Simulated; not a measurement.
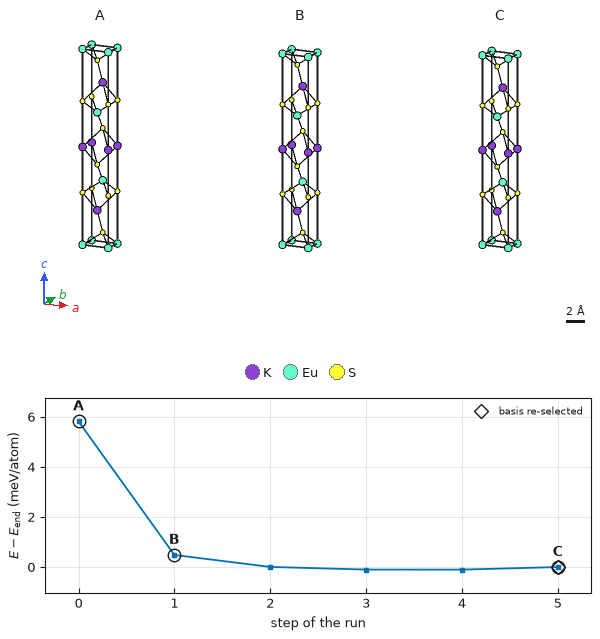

Frames of a relaxation of a crystal of KEuS$_{2}$ (built on the NaFeO2 type), marked on the history of the run. A ball-and-stick model of the conventional cell (3 times the calculation's cell), seen slightly off an axis. Lengths and directions refer to the drawn axes.

All numbers below come from DFT PBEsol, scalar-relativistic, plane waves, PAW. Settings: plane-wave cutoff 420 eV; k-point mesh 10 × 10 × 10; occupations gaussian; smearing width 0.05 eV; collinear spin; cell and atoms relaxed; force threshold 0.01 eV/Å; at most 60 steps.

What happens along the run?

Answer. After 4 accepted moves (5 points after the start) the energy has fallen by 5.8 meV per atom. The largest force component goes from 0.089 to under 0.0001 eV/Å. Pressure: −0.97 GPa at the start and 0.00 GPa at the end. At 1 point the geometry stayed and the basis and grid were re-selected for the new cell (energy shift of 0.1 meV per atom at most each time). The largest moves relative to the cell, 0.034 Å, are those of S atoms. K and Eu stay in place. The volume changes by −3.3 %, with a = b 4.102 → 4.101 Å (0.0 %), c 22.337 → 21.614 Å (−3.2 %). Among the contacts that change: K–S 3.256 → 3.184 Å, Eu–S 2.797 → 2.789 Å. Bond angles that change, for instance: K–S–K 78.1° → 80.2°, S–K–S 101.9° → 99.8°, S–K–S 78.1° → 80.2°. The space group stays R-3m (No. 166). From step 0 to 1: S atoms move most (0.02 Å), volume −2.5 %, energy −5.3 meV per atom. From step 1 to 5: S atoms move most (0.02 Å), volume −0.8 %, energy −0.5 meV per atom.

Limits of the set-up: 4f states are treated without a Hubbard U.

Time and hardware: a run of the PBEsol cell relaxation behind this (4 atoms in its input) took 86 s on 4 threads of Arm Neoverse V1, with a peak memory of 0.82 GiB. The command was `dft run input.yaml --threads 4 --pin off --max-ram 8192MiB --backend cpu --events-out ev --progress --plain --runs-dir out`. The host was shared with other jobs. The program was a development build.
